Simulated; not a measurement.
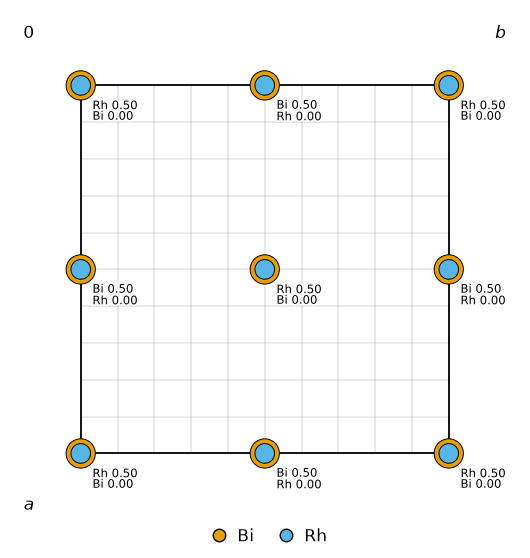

Plan of a unit cell projected along c (a down the page, b across); the numbers are heights as fractions of c, and atoms on the cell's edges are repeated. The grid marks tenths of a and b. Source: the end point of a relaxation with DFT PBE, scalar-relativistic, plane waves, PAW; the starting structure was generated, so it need not be a known form of this composition. The drawing is computed from the coordinates (standard cell, symmetry found to 0.002 Å).

a = 5.599 Å, b = 5.599 Å, c = 5.599 Å, α = 90.00°, β = 90.00°, γ = 90.00°.

**What does the cell contain?**

4 Bi, 4 Rh: BiRh, Z = 4.

**Which space group?**

No. 225, Fm-3m, face-centred cubic.

**Give the independent sites, coordinates to two places.**

```
atom  site  symmetry     x     y     z
  Bi    4a      m-3m  0.00  0.00  0.00
  Rh    4b      m-3m  0.00  0.50  0.00
```

Timing: the PBE cell relaxation behind this (2 atoms in its input) needed 2.5 min of wall time on one thread of Intel Xeon Platinum 8375C (Ice Lake), with a peak memory of 0.74 GiB. The host was shared, and the program was a development build.
